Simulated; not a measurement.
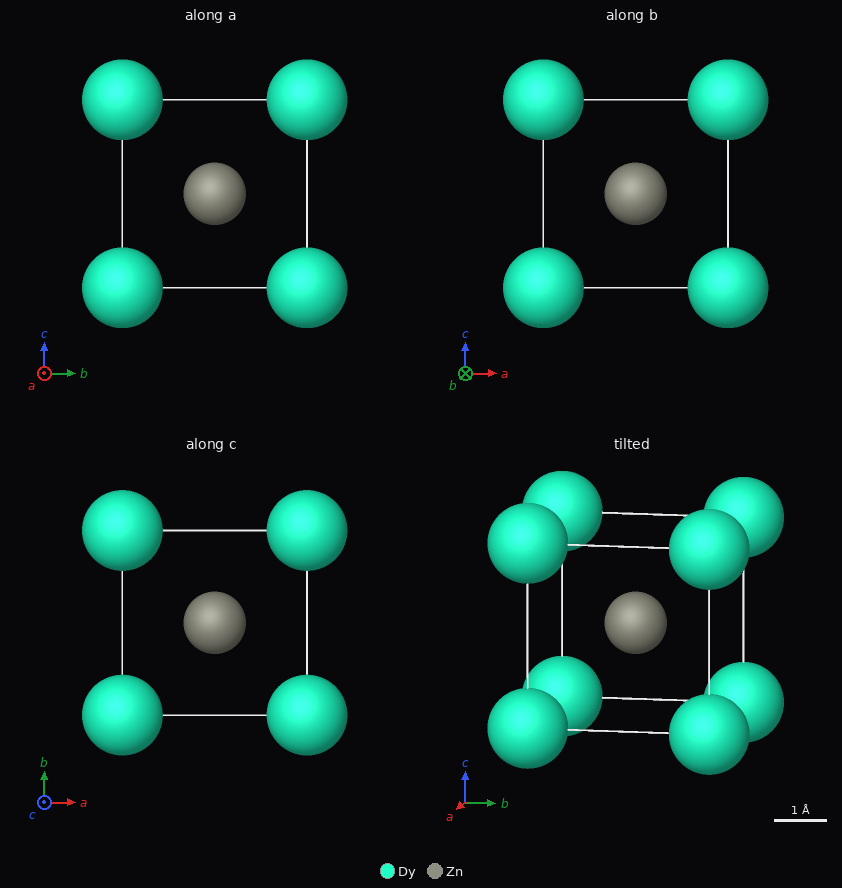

The image is a spheres-only drawing of a crystal, viewed along the a axis, along the b axis, along the c axis and slightly off an axis. The edges of the unit cell are marked.

Lattice parameters: a = 3.5955 Å, b = 3.5955 Å, c = 3.6611 Å, α = 90.000°, β = 90.000°, γ = 90.000°.

Convert the drawing into a CIF in P1 with every atom of the cell.

```cif
data_structure
_symmetry_space_group_name_H-M 'P 1'
_symmetry_Int_Tables_number 1
_cell_length_a 3.5955
_cell_length_b 3.5955
_cell_length_c 3.6611
_cell_angle_alpha 90.000
_cell_angle_beta 90.000
_cell_angle_gamma 90.000
_cell_volume 47.33
loop_
_atom_site_label
_atom_site_type_symbol
_atom_site_fract_x
_atom_site_fract_y
_atom_site_fract_z
_atom_site_occupancy
Dy1 Dy 0.0000 0.0000 0.0000 1
Zn1 Zn 0.5000 0.5000 0.5000 1
```

Its origin is a structure type known for this compound. Earlier steps of the study may have refined or changed the cell and positions. An electronic-structure calculation with the program was run on it.

Run time: the PBEsol single point behind this (2 atoms in its input) took 16 s on 2 threads of Arm Neoverse V1, with a peak memory of 0.45 GiB. The command was `dft run input.yaml --threads 2 --pin off --max-ram 2662MiB --backend cpu --events-out ev --progress --plain --runs-dir out`. The host was shared, and the program was a development build.
